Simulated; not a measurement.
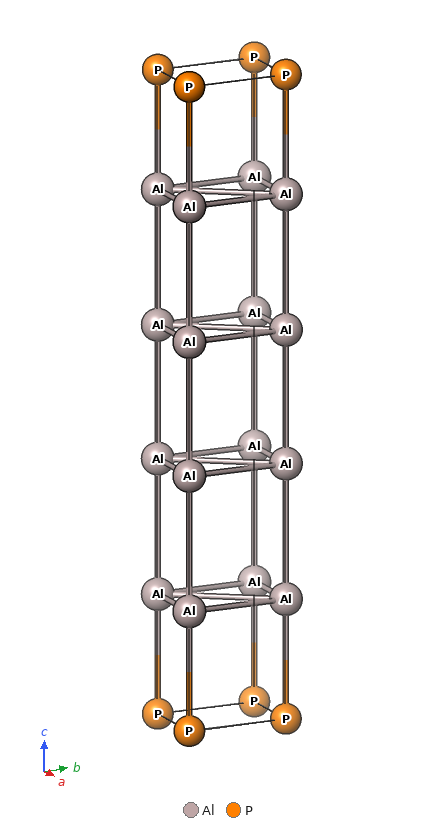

Crystal structure, ball-and-stick style, seen slightly off an axis. The frame is the conventional unit cell; atoms at its boundary are shown with their periodic copies. Cell: a = 2.76 Å, b = 2.76 Å, c = 13.46 Å, α = 90.00°, β = 90.00°, γ = 120.00°.

The model was built from a random cell made by a generator, so it need not be a real form of the compound. Earlier steps of the study may have refined or changed the cell and positions. It was run through an electronic-structure code as a DFT input.

**What can be read from this drawing?**

Chemical formula Al$_{4}$P. It is primitive hexagonal, space group P6/mmm (No. 191). Cell content 4 Al, 1 P; Z = 1. P is coordinated by two Al in a linear arrangement at about 2.5 Å. Al takes two kinds of site: 2e with eight Al at about 2.8 Å; 2e with seven Al and one P (about 2.8 Å to Al, 2.5 Å to P). The bonds build a three-dimensional framework.

The numbers come from DFT PBE, scalar-relativistic, plane waves, PAW, using an energy cutoff of 420 eV, k-points on an 18×18×4 grid, Gaussian smearing of 0.1 eV, no spin polarisation.

**What does the calculation say: metal or gapped?**

No gap: in this calculation bands cross the Fermi level.

**What net charge does each kind of atom have (Bader)?**

Al -0.01 to +0.36 e; P -0.72 e.

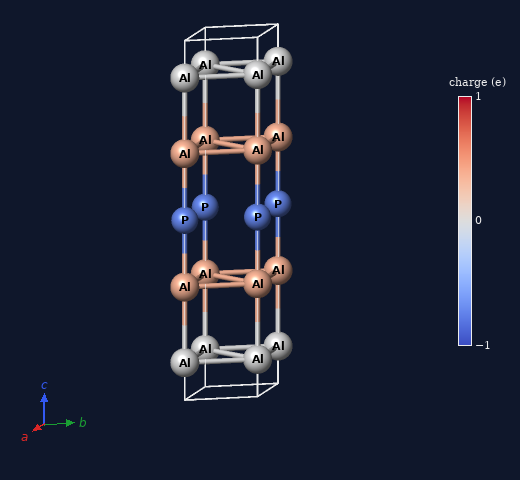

The atoms coloured by those charges. The run's cell of 5 atoms is drawn, so axes and origin can differ from the first picture.

**Has the structure come to rest?**

Yes. All forces vanish to within 0.01 eV/Å. The pressure is 0.0 GPa, close to zero.

Time and hardware: the PBE single point behind this (5 atoms in its input) took 46 s of wall time on one thread of Arm Neoverse V2, with a peak memory of 0.45 GiB. Command: `dft run input.yaml --threads 1 --pin off --max-ram 2560MiB --backend cpu --events-out ev --progress --plain --runs-dir out`. The host was shared, so the time is rough. The program was a development build.
